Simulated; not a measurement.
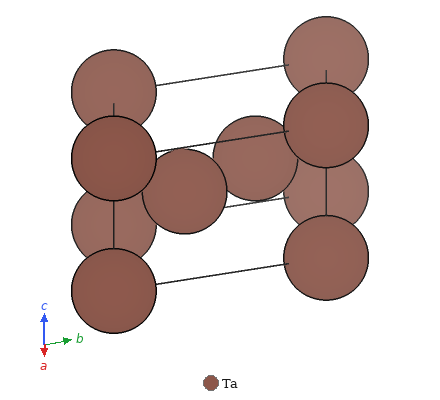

Ta (P6/mmm, No. 191): the geometry relaxed with the program, DFT, RPBE, plane waves (420 eV) with PAW, scalar-relativistic; the starting structure was generated, so it need not be a known form of this composition.

```
CELL_PARAMETERS angstrom
4.89320 0.00000 0.00000
-2.44660 4.23763 0.00000
0.00000 0.00000 2.74749
ATOMIC_POSITIONS crystal
Ta 0.00000 0.00000 0.00000
Ta 0.33333 0.66667 0.50000
Ta 0.66667 0.33333 0.50000
```

Q: What will a Z-contrast image along [201] show? Simulated incoherent Z contrast: every atom adds Z^1.8 spread by a probe of 0.94 Å full width; channelling and multiple scattering are left out. The probe carries 25 % of its weight in a tail 2.5 times as wide. The display is stretched by a gamma of 0.8; percentages refer to the linear signal. Shot noise was added.

A: The columns repeat on a centred rectangular net of 1.32 × 2.83 Å (plane group c2mm). All columns are alike (Ta). The shortest distance between visible columns is 1.32 Å in projection. Along the beam the structure repeats every 10.16 Å (by the cell; the image doesn't show it).

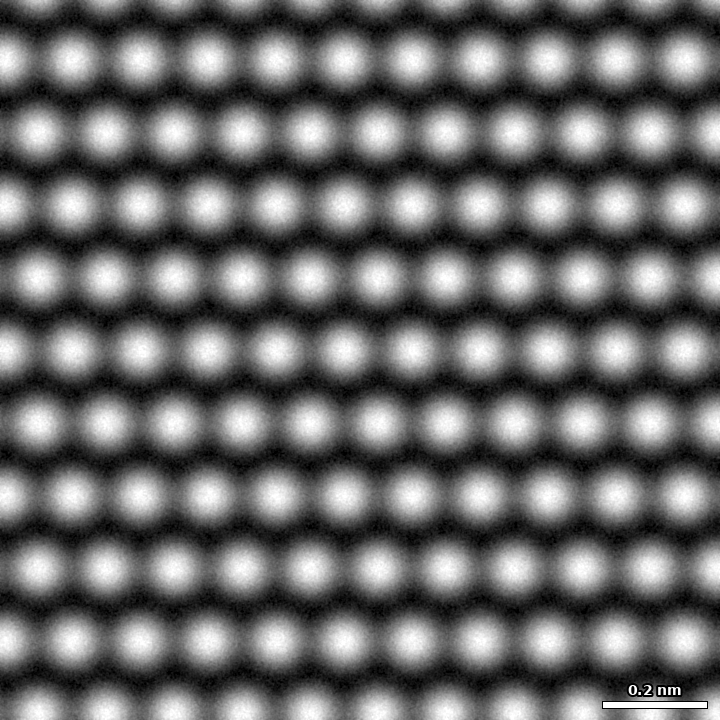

The simulated image.

Timing: the RPBE relaxation behind this (3 atoms in its input) needed 9.8 s (wall time) on 2 threads of Arm Neoverse V2. The host was shared, and the program was a development build.
